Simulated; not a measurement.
System: SrAs₂Ru₂.

Computed with an electronic-structure code: a formula put on the sites of a structure type, uncorrected energy per atom over the elements' standard states (H N O F Cl as gases), plane-wave PAW DFT, cell and atoms relaxed at 0 K and 0 GPa, spin start parallel or as listed, metals to 4 meV/atom. Level: PBE, no spin polarisation.

- wave cutoff: 420 eV

The names give the starting types; a cell can relax into another structure.

Predict the formation energy of each starting structure type. The cases: Li2NiO2 type; YAl2Si2 type; Mn2ZnAs2 type.

The same space group, volume and energy are reached by YAl2Si2 type and Mn2ZnAs2 type (No. 164). The lowest is Li2NiO2 type, at −0.657 eV/atom; the next, YAl2Si2 type, is 0.193 eV/atom higher. In rising order: Li2NiO2 type (−0.657), YAl2Si2 type (−0.464), Mn2ZnAs2 type (−0.464), in eV/atom. The volume per atom, in Å³, is 20.10 for Li2NiO2 type, 21.02 for YAl2Si2 type and 21.02 for Mn2ZnAs2 type. The final space group number is 139 for Li2NiO2 type, 164 for YAl2Si2 type and 164 for Mn2ZnAs2 type.

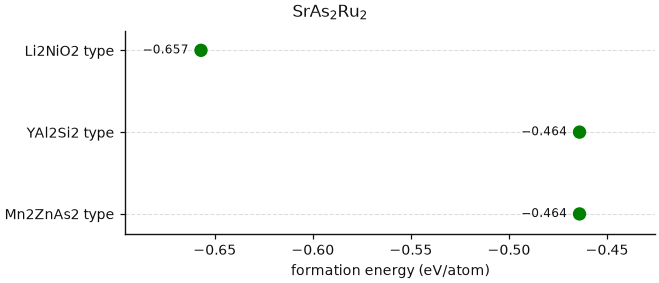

Cost: 3 timed runs behind this (PBE cell relaxation; inputs of 5 atoms) took 2.1 to 2.3 min of wall time each, on one thread of Arm Neoverse V1. Launch command: `dft run input.yaml --threads 1 --pin off --max-ram 2560MiB --backend cpu --events-out ev --progress --plain --runs-dir out`. The hosts were shared, so the times are rough. The program was a development build.
